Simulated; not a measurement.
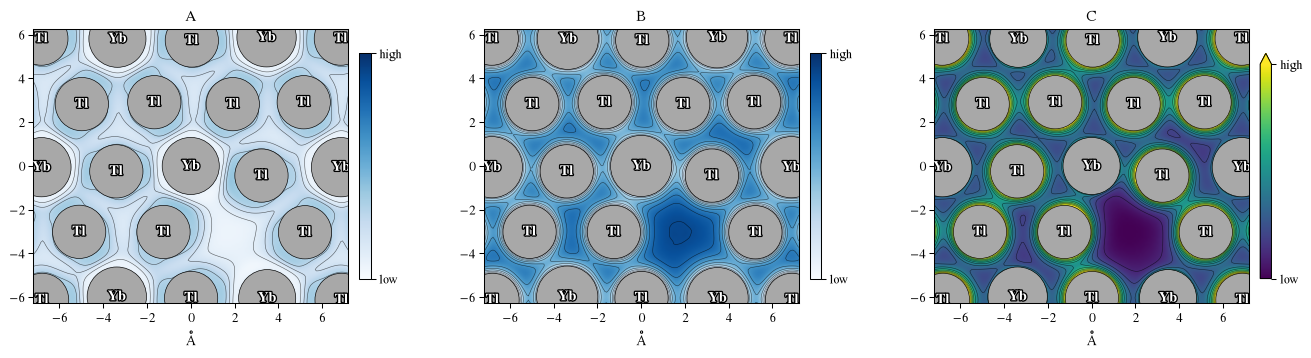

Yb₈Tl₂₃ (cell with a defect): 3 fields on the (111) plane of the calculation cell, with unlabelled colour scales. Grey discs cover the atomic cores.

Built by placing these elements on a known structure type; computed without spin polarisation; no Hubbard U on the f states and no spin–orbit coupling.

Theory: DFT PBE, scalar-relativistic, plane waves, PAW.

> The panels show electron localisation function, electrostatic potential energy of an electron and valence pseudo-density in some order. Assign them.

Panel A: electron localisation function. Panel B: electrostatic potential energy of an electron (low next to the atoms, rising into the space between them). Panel C: valence pseudo-density. From the grid: Tl–Tl (3.25 Å): ρ at the midpoint is about 0.16 e/Å³; the ELF is about 0.20 at the midpoint: no localised pair shows between them. Yb–Tl (3.26 Å): the density is about 0.14 e/Å³ at the midpoint; the ELF is about 0.20 at the midpoint and 0.10 at its lowest between the atoms (no shared electron pair shows on this line).

The PBE relaxation behind this (31 atoms in its input) needed 5 min of wall time on 8 threads of Arm Neoverse V1, with a peak memory of 4.8 GiB. The command was `dft run input.yaml --threads 8 --pin off --max-ram 14336MiB --backend cpu --events-out ev --progress --plain --runs-dir out`. The host was shared, so the time is rough. The program was a development build.
